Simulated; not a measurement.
# Field-gradient calculation of Rb$_{2}$MoS$_{4}$ (part 2 of 2)

The same run, continued: Rb$_{2}$MoS$_{4}$ (Pnma, 28 atoms in the cell); DFT, r2SCAN, plane-wave PAW, default files, scalar-relativistic, no spin polarisation; cutoff 500 eV, 3×4×3 k-mesh, Fermi–Dirac smearing of 0.02 eV. It belongs to a series of runs on one base structure; here: functional r2SCAN at the relaxed positions.

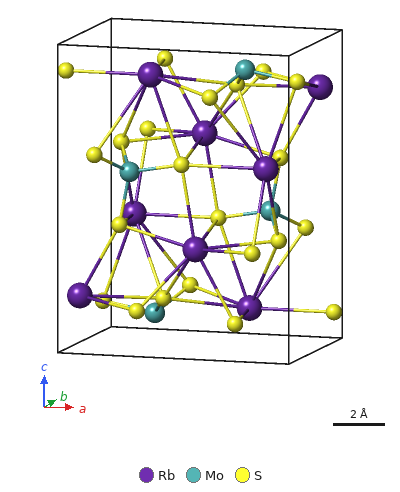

The structure as given in the input (ball-and-stick view of the cell of the calculation, seen slightly off an axis).

What the program printed, continued
```
--- PAW observables at the nuclei: V_zz in 10²¹ V/m², potentials from the cell's mean, atoms counted from 1 ---
  atom   1  Rb V_zz =    -2.532548   η = 0.2351   by run symmetry: allowed   C_q = -8.1751 MHz
            electrostatic potential = -5304.015963 V   contact ρ = 361686.131331 e/Å³
  atom   2  Rb V_zz =    -2.532548   η = 0.2351   by run symmetry: allowed   C_q = -8.1751 MHz
            electrostatic potential = -5304.015963 V   contact ρ = 361686.131331 e/Å³
  atom   3  Rb V_zz =    -2.532548   η = 0.2351   by run symmetry: allowed   C_q = -8.1751 MHz
            electrostatic potential = -5304.015963 V   contact ρ = 361686.131331 e/Å³
  atom   4  Rb V_zz =    -2.532548   η = 0.2351   by run symmetry: allowed   C_q = -8.1751 MHz
            electrostatic potential = -5304.015963 V   contact ρ = 361686.131331 e/Å³
  atom   5  Rb V_zz =    -0.763576   η = 0.9207   by run symmetry: allowed   C_q = -2.4648 MHz
            electrostatic potential = -5303.667926 V   contact ρ = 361685.565251 e/Å³
  atom   6  Rb V_zz =    -0.763576   η = 0.9207   by run symmetry: allowed   C_q = -2.4648 MHz
            electrostatic potential = -5303.667926 V   contact ρ = 361685.565251 e/Å³
  atom   7  Rb V_zz =    -0.763576   η = 0.9207   by run symmetry: allowed   C_q = -2.4648 MHz
            electrostatic potential = -5303.667926 V   contact ρ = 361685.565251 e/Å³
  atom   8  Rb V_zz =    -0.763576   η = 0.9207   by run symmetry: allowed   C_q = -2.4648 MHz
            electrostatic potential = -5303.667926 V   contact ρ = 361685.565251 e/Å³
  atom   9  Mo V_zz =    +1.209259   η = 0.4494   by run symmetry: allowed   C_q = -0.6433 MHz
            electrostatic potential = -6343.431179 V   contact ρ = 594862.605596 e/Å³
  atom  10  Mo V_zz =    +1.209259   η = 0.4494   by run symmetry: allowed   C_q = -0.6433 MHz
            electrostatic potential = -6343.431179 V   contact ρ = 594862.605596 e/Å³
  atom  11  Mo V_zz =    +1.209259   η = 0.4494   by run symmetry: allowed   C_q = -0.6433 MHz
            electrostatic potential = -6343.431179 V   contact ρ = 594862.605596 e/Å³
  atom  12  Mo V_zz =    +1.209259   η = 0.4494   by run symmetry: allowed   C_q = -0.6433 MHz
            electrostatic potential = -6343.431179 V   contact ρ = 594862.605596 e/Å³
  atom  13  S  V_zz =    +1.740116   η = 0.0016   by run symmetry: allowed   C_q = -2.9201 MHz
            electrostatic potential = -1630.629247 V   contact ρ = 19739.052097 e/Å³
  atom  14  S  V_zz =    +1.740116   η = 0.0016   by run symmetry: allowed   C_q = -2.9201 MHz
            electrostatic potential = -1630.629247 V   contact ρ = 19739.052097 e/Å³
  atom  15  S  V_zz =    +1.740116   η = 0.0016   by run symmetry: allowed   C_q = -2.9201 MHz
            electrostatic potential = -1630.629247 V   contact ρ = 19739.052097 e/Å³
  atom  16  S  V_zz =    +1.740116   η = 0.0016   by run symmetry: allowed   C_q = -2.9201 MHz
            electrostatic potential = -1630.629247 V   contact ρ = 19739.052097 e/Å³
  atom  17  S  V_zz =    +1.695711   η = 0.2354   by run symmetry: allowed   C_q = -2.8455 MHz
            electrostatic potential = -1630.673355 V   contact ρ = 19739.196519 e/Å³
  atom  18  S  V_zz =    +1.695711   η = 0.2354   by run symmetry: allowed   C_q = -2.8455 MHz
            electrostatic potential = -1630.673355 V   contact ρ = 19739.196519 e/Å³
  atom  19  S  V_zz =    +1.695711   η = 0.2354   by run symmetry: allowed   C_q = -2.8455 MHz
            electrostatic potential = -1630.673355 V   contact ρ = 19739.196519 e/Å³
  atom  20  S  V_zz =    +1.695711   η = 0.2354   by run symmetry: allowed   C_q = -2.8455 MHz
            electrostatic potential = -1630.673355 V   contact ρ = 19739.196519 e/Å³
  atom  21  S  V_zz =    +1.063742   η = 0.5078   by run symmetry: allowed   C_q = -1.7850 MHz
            electrostatic potential = -1630.606117 V   contact ρ = 19739.679078 e/Å³
  atom  22  S  V_zz =    +1.063742   η = 0.5078   by run symmetry: allowed   C_q = -1.7850 MHz
            electrostatic potential = -1630.606117 V   contact ρ = 19739.679078 e/Å³
  atom  23  S  V_zz =    +1.063742   η = 0.5078   by run symmetry: allowed   C_q = -1.7850 MHz
            electrostatic potential = -1630.606117 V   contact ρ = 19739.679078 e/Å³
  atom  24  S  V_zz =    +1.063742   η = 0.5078   by run symmetry: allowed   C_q = -1.7850 MHz
            electrostatic potential = -1630.606117 V   contact ρ = 19739.679078 e/Å³
  atom  25  S  V_zz =    +1.063742   η = 0.5078   by run symmetry: allowed   C_q = -1.7850 MHz
            electrostatic potential = -1630.606117 V   contact ρ = 19739.679078 e/Å³
  atom  26  S  V_zz =    +1.063742   η = 0.5078   by run symmetry: allowed   C_q = -1.7850 MHz
            electrostatic potential = -1630.606117 V   contact ρ = 19739.679078 e/Å³
  atom  27  S  V_zz =    +1.063742   η = 0.5078   by run symmetry: allowed   C_q = -1.7850 MHz
            electrostatic potential = -1630.606117 V   contact ρ = 19739.679078 e/Å³
  atom  28  S  V_zz =    +1.063742   η = 0.5078   by run symmetry: allowed   C_q = -1.7850 MHz
            electrostatic potential = -1630.606117 V   contact ρ = 19739.679078 e/Å³
--- Band table (eV; the first three rows and the last of 12) ---
  k-point 0: bands = ["-59.3447", "-59.3447", "-59.3447", "-59.3447", "-32.7469", "-32.7469", "-32.7469", "-32.7469", "-32.7393", "-32.7393", "-32.7393", "-32.7393", "-32.7265", "-32.7265", "-32.7265", "-32.7265", "-22.9759", "-22.9756", "-22.9750", "-22.9749", "-22.6818", "-22.6812", "-22.6804", "-22.6797", "-8.5922", "-8.5364", "-8.5148", "-8.4777", "-8.1942", "-8.0761", "-8.0743", "-8.0024", "-7.9594", "-7.9460", "-7.9434", "-7.8983", "-7.8930", "-7.8862", "-7.8811", "-7.8516", "-6.5683", "-6.5321", "-6.5318", "-6.5216", "-6.5195", "-6.5191", "-6.5166", "-6.5124", "-6.4854", "-6.4793", "-6.4778", "-6.4750", "-6.2873", "-6.2707", "-6.2615", "-6.2394", "-6.2367", "-6.2327", "-6.2222", "-6.2135", "-6.2096", "-6.2063", "-6.1243", "-6.0933", "0.2124", "0.2962", "0.3963", "0.4012", "0.4181", "0.5483", "0.5541", "0.5688", "0.6204", "0.6898", "0.7136", "0.7554", "0.7686", "0.7974", "0.7990", "0.8081", "0.8321", "0.8430", "0.8770", "0.9172", "0.9386", "0.9471", "0.9506", "0.9794", "1.6301", "1.6978", "1.8115", "1.8146", "1.8788", "2.0004", "2.0268", "2.0283", "2.1531", "2.1673", "2.1998", "2.3474", "2.7605", "2.7852", "3.0308", "3.0589", "3.1023", "3.1051", "3.1962", "3.2622", "3.3973", "3.4757", "3.5077", "3.5610", "5.3138", "5.5995", "5.6478", "5.6888", "5.7754", "5.7931", "5.8592", "6.1259", "6.5239", "6.5761", "6.6117", "6.7398", "6.9846", "7.0237", "7.0809", "7.1329", "7.3251", "7.4149", "7.4231", "7.4780", "8.3110", "9.5649", "9.7365", "9.8534", "9.9472", "9.9886", "10.0780", "10.1195"]
  k-point 1: bands = ["-59.3447", "-59.3447", "-59.3447", "-59.3447", "-32.7469", "-32.7469", "-32.7469", "-32.7469", "-32.7393", "-32.7393", "-32.7393", "-32.7393", "-32.7265", "-32.7265", "-32.7265", "-32.7265", "-22.9759", "-22.9757", "-22.9750", "-22.9750", "-22.6817", "-22.6814", "-22.6802", "-22.6799", "-8.5828", "-8.5488", "-8.5187", "-8.4857", "-8.1437", "-8.0654", "-8.0618", "-8.0435", "-7.9611", "-7.9568", "-7.9378", "-7.9170", "-7.8931", "-7.8924", "-7.8670", "-7.8553", "-6.5536", "-6.5368", "-6.5255", "-6.5240", "-6.5239", "-6.5133", "-6.5129", "-6.5015", "-6.4980", "-6.4847", "-6.4766", "-6.4761", "-6.2836", "-6.2754", "-6.2620", "-6.2510", "-6.2342", "-6.2287", "-6.2272", "-6.2178", "-6.2060", "-6.2056", "-6.1150", "-6.0998", "0.2628", "0.3100", "0.3376", "0.3899", "0.4335", "0.4903", "0.5266", "0.5375", "0.6920", "0.7279", "0.7467", "0.7559", "0.7702", "0.7778", "0.7838", "0.8155", "0.8695", "0.8782", "0.9039", "0.9149", "0.9282", "0.9282", "0.9381", "0.9803", "1.5783", "1.6024", "1.7389", "1.8749", "1.9346", "1.9709", "2.0803", "2.1025", "2.1247", "2.1568", "2.1616", "2.2214", "2.8639", "2.9596", "3.0302", "3.0597", "3.1149", "3.1626", "3.2039", "3.2398", "3.3435", "3.3834", "3.4585", "3.5270", "5.3824", "5.5230", "5.6933", "5.7846", "5.7849", "5.8059", "5.8294", "6.0388", "6.5075", "6.5687", "6.7308", "6.7759", "6.8703", "6.9391", "7.0774", "7.1488", "7.3167", "7.3512", "7.4774", "7.4935", "8.5978", "9.1734", "9.7679", "9.8231", "10.0353", "10.0535", "10.1255", "10.1574"]
  k-point 2: bands = ["-59.3447", "-59.3447", "-59.3447", "-59.3447", "-32.7470", "-32.7469", "-32.7469", "-32.7469", "-32.7393", "-32.7393", "-32.7393", "-32.7393", "-32.7265", "-32.7265", "-32.7265", "-32.7265", "-22.9758", "-22.9755", "-22.9751", "-22.9750", "-22.6817", "-22.6813", "-22.6803", "-22.6798", "-8.5625", "-8.4911", "-8.4724", "-8.4592", "-8.1967", "-8.1735", "-8.1133", "-8.0804", "-7.9960", "-7.9679", "-7.9333", "-7.9256", "-7.9021", "-7.8993", "-7.8779", "-7.8629", "-6.5544", "-6.5272", "-6.5212", "-6.5179", "-6.5168", "-6.4947", "-6.4919", "-6.4874", "-6.4767", "-6.4725", "-6.4606", "-6.4461", "-6.2605", "-6.2567", "-6.2546", "-6.2537", "-6.2353", "-6.2309", "-6.2048", "-6.2006", "-6.1940", "-6.1733", "-6.1197", "-6.0969", "0.1802", "0.3083", "0.3208", "0.4145", "0.4333", "0.4645", "0.4734", "0.4994", "0.5019", "0.6073", "0.6121", "0.6883", "0.7638", "0.7903", "0.8134", "0.8172", "0.8187", "0.8606", "0.8766", "0.9096", "1.0606", "1.1252", "1.1372", "1.1553", "1.6484", "1.7536", "1.7639", "1.8373", "1.9200", "1.9646", "2.0408", "2.1222", "2.2040", "2.2391", "2.2439", "2.2702", "2.7289", "2.8126", "2.9527", "2.9676", "3.0205", "3.1280", "3.1675", "3.1737", "3.2798", "3.3453", "3.3607", "3.4076", "5.5271", "5.6057", "5.6335", "5.6644", "5.6980", "5.9318", "5.9485", "5.9796", "6.5919", "6.6830", "6.7123", "6.8721", "6.9259", "7.0089", "7.0211", "7.0762", "7.1333", "7.1384", "7.1644", "7.1683", "8.7900", "9.7839", "9.8689", "9.8785", "10.1906", "10.2051", "10.2698", "10.2989"]
  k-point 11: bands = ["-59.3447", "-59.3447", "-59.3447", "-59.3447", "-32.7470", "-32.7470", "-32.7470", "-32.7470", "-32.7393", "-32.7393", "-32.7393", "-32.7393", "-32.7265", "-32.7265", "-32.7265", "-32.7265", "-22.9754", "-22.9754", "-22.9753", "-22.9753", "-22.6811", "-22.6811", "-22.6804", "-22.6804", "-8.5011", "-8.5011", "-8.4582", "-8.4582", "-8.1882", "-8.1882", "-8.1739", "-8.1739", "-7.9890", "-7.9890", "-7.9520", "-7.9520", "-7.8974", "-7.8974", "-7.8691", "-7.8691", "-6.5317", "-6.5317", "-6.5276", "-6.5276", "-6.4971", "-6.4971", "-6.4868", "-6.4868", "-6.4456", "-6.4456", "-6.4406", "-6.4406", "-6.2768", "-6.2768", "-6.2454", "-6.2454", "-6.1980", "-6.1980", "-6.1778", "-6.1778", "-6.1568", "-6.1568", "-6.1157", "-6.1157", "0.1703", "0.1703", "0.2375", "0.2375", "0.4489", "0.4489", "0.4884", "0.4884", "0.5840", "0.5840", "0.6385", "0.6385", "0.7237", "0.7237", "0.8018", "0.8018", "0.8338", "0.8338", "0.8997", "0.8997", "1.1787", "1.1787", "1.2041", "1.2041", "1.7377", "1.7377", "1.8091", "1.8091", "2.0522", "2.0522", "2.1377", "2.1377", "2.2668", "2.2668", "2.3740", "2.3740", "2.7360", "2.7360", "2.8080", "2.8080", "2.9417", "2.9417", "3.0616", "3.0616", "3.2285", "3.2285", "3.3288", "3.3288", "5.5856", "5.5856", "5.6556", "5.6556", "5.8966", "5.8966", "6.0349", "6.0349", "6.5589", "6.5589", "6.6654", "6.6654", "6.9862", "6.9862", "7.0044", "7.0044", "7.0937", "7.0937", "7.1356", "7.1356", "9.8348", "9.8348", "10.0836", "10.0836", "10.3167", "10.3167", "10.4582", "10.4582"]
--- Löwdin populations: 28 sites ---
  site symbol       q [e]
     0     Rb      8.2609
     1     Rb      8.2609
     2     Rb      8.2609
     3     Rb      8.2609
     4     Rb      8.2473
     5     Rb      8.2473
     6     Rb      8.2473
     7     Rb      8.2473
     8     Mo     13.3640
     9     Mo     13.3640
    10     Mo     13.3640
    11     Mo     13.3640
    12      S      6.4881
    13      S      6.4881
    14      S      6.4881
    15      S      6.4881
    16      S      6.4739
    17      S      6.4739
    18      S      6.4739
    19      S      6.4739
    20      S      6.4419
    21      S      6.4419
    22      S      6.4419
    23      S      6.4419
    24      S      6.4419
    25      S      6.4419
    26      S      6.4419
    27      S      6.4419
  spilling = 0.005038 (of n_electrons = 224.000000)
```

File populations.tsv
```
# site	symbol	l	j	q
# orbitals = lowdin
# n_electrons = 224.000000
# spilling = 0.005038
0	Rb	0_4S	-	1.986381
0	Rb	0_5S	-	0.291577
0	Rb	1_4P	-	5.982900
1	Rb	0_4S	-	1.986381
1	Rb	0_5S	-	0.291577
1	Rb	1_4P	-	5.982900
2	Rb	0_4S	-	1.986381
2	Rb	0_5S	-	0.291577
2	Rb	1_4P	-	5.982900
3	Rb	0_4S	-	1.986381
3	Rb	0_5S	-	0.291577
3	Rb	1_4P	-	5.982900
4	Rb	0_4S	-	1.987079
4	Rb	0_5S	-	0.274725
4	Rb	1_4P	-	5.985483
5	Rb	0_4S	-	1.987079
5	Rb	0_5S	-	0.274725
5	Rb	1_4P	-	5.985483
6	Rb	0_4S	-	1.987079
6	Rb	0_5S	-	0.274725
6	Rb	1_4P	-	5.985483
7	Rb	0_4S	-	1.987079
7	Rb	0_5S	-	0.274725
7	Rb	1_4P	-	5.985483
8	Mo	0_4S	-	1.963943
8	Mo	0_5S	-	0.512626
8	Mo	1_4P	-	5.974147
8	Mo	2_4D	-	4.913313
9	Mo	0_4S	-	1.963943
9	Mo	0_5S	-	0.512626
9	Mo	1_4P	-	5.974147
9	Mo	2_4D	-	4.913313
10	Mo	0_4S	-	1.963943
10	Mo	0_5S	-	0.512626
10	Mo	1_4P	-	5.974147
10	Mo	2_4D	-	4.913313
11	Mo	0_4S	-	1.963943
11	Mo	0_5S	-	0.512626
11	Mo	1_4P	-	5.974147
11	Mo	2_4D	-	4.913313
12	S	0_3S	-	1.799874
12	S	1_3P	-	4.688194
13	S	0_3S	-	1.799874
13	S	1_3P	-	4.688194
14	S	0_3S	-	1.799874
14	S	1_3P	-	4.688194
15	S	0_3S	-	1.799874
15	S	1_3P	-	4.688194
16	S	0_3S	-	1.797931
16	S	1_3P	-	4.675986
17	S	0_3S	-	1.797931
17	S	1_3P	-	4.675986
18	S	0_3S	-	1.797931
18	S	1_3P	-	4.675986
19	S	0_3S	-	1.797931
19	S	1_3P	-	4.675986
20	S	0_3S	-	1.803389
20	S	1_3P	-	4.638462
21	S	0_3S	-	1.803389
21	S	1_3P	-	4.638462
22	S	0_3S	-	1.803389
22	S	1_3P	-	4.638462
23	S	0_3S	-	1.803389
23	S	1_3P	-	4.638462
24	S	0_3S	-	1.803389
24	S	1_3P	-	4.638462
25	S	0_3S	-	1.803389
25	S	1_3P	-	4.638462
26	S	0_3S	-	1.803389
26	S	1_3P	-	4.638462
27	S	0_3S	-	1.803389
27	S	1_3P	-	4.638462
```

Results in brief

- outcome: converged
- space group (tolerance 0.01 Å): Pnma (62)
- electrons treated: 224
- free energy: −60619.5032 eV
- Fermi energy: 4.445 eV
- gap on the k-point mesh: 1.75 eV
- pressure: −0.07 GPa
- field gradient V_zz (10²¹ V/m²): Rb −2.53, Rb −2.53, Rb −2.53, Rb −2.53, Rb −0.76, Rb −0.76, Rb −0.76, Rb −0.76 (the first 8 of 28 sites)
- largest force (length of the vector): 0.227 eV/Å
- hardware: 1 thread of Arm Neoverse V1, 24 GiB of memory available, shared host
- wall time: 5.7 min
- peak memory: 2.4 GiB

Remarks

Warnings of the run: the field gradients leave out spin–orbit coupling.
